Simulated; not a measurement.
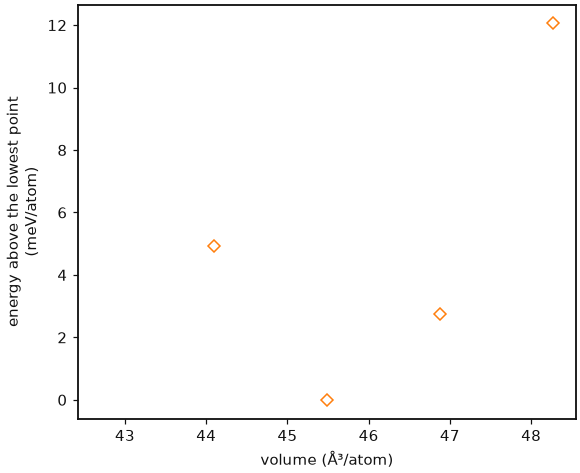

The picture above shows the energy above the lowest point against volume for Te, space group Fd-3m (No. 227) (one of a set of cubic test structures, which need not be the stable phase).

Calculation (development build): equation of state of a cubic crystal from periodic Kohn-Sham density functional theory without spin, third-order Birch-Murnaghan fit to the free energies; pressure corrected for the finite basis. Level: r2SCAN.

structure type diamond; atoms in cell 2; space group number 227; lattice centring face-centred primitive; k mesh 8×8×8; occupation method Fermi–Dirac; occupation width 0.1 eV; wave cutoff 500 eV; datasets soft-1 PAW; density tolerance 1e−07 eV; bands 20; density cutoff ratio 4; search for lower states default.

The point at volume 42.70 Å³/atom is left out of the plot. What does the calculation give there?

```tsv
volume (Å³/atom)	energy above the lowest point (meV/atom)
42.70	18.9
```

Keep in mind: cubic model structure, not the ambient form; modest k-mesh, values are not fully converged in k.
